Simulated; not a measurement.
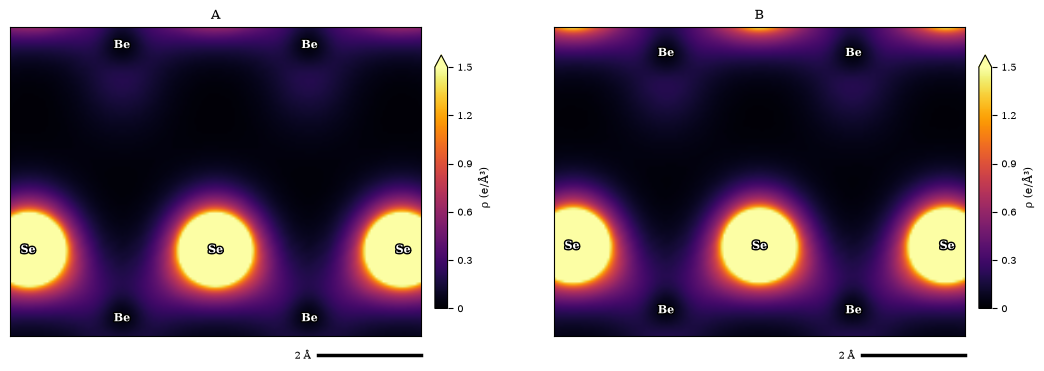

BeSe. The valence charge density (pseudo) of two cells that differ in size and shape, on the (11̄0) plane of each (indices in the axes of the calculation cell), at one length scale and on one colour scale; one has 16.7 and the other 17.7 Å³ an atom.

Space group I-4m2; started from the zincblende prototype, which need not be the ambient phase.

All numbers below come from an electronic-structure code, DFT, PBE, plane waves, PAW.

Q: Which is the denser cell? Describe the effect of the change.

A: Panel B is the smaller cell, by 6 % in volume. From the larger cell to the smaller, Be–Se goes from 2.26 to 2.21 Å, and the density at its midpoint from 0.57 to 0.61 e/Å³; the pressure goes from −1.5 to 3.2 GPa; the Kohn–Sham gap goes from 2.6 eV to 2.3 eV.

Timing: of two timed runs behind this (PBE single point; inputs of 2 atoms), the shorter took 1.3 s of wall time and the longer 1.4 s, on 2 threads of AMD EPYC 7R13 (Zen 3). The hosts were shared, so the times are rough. The program was a development build.
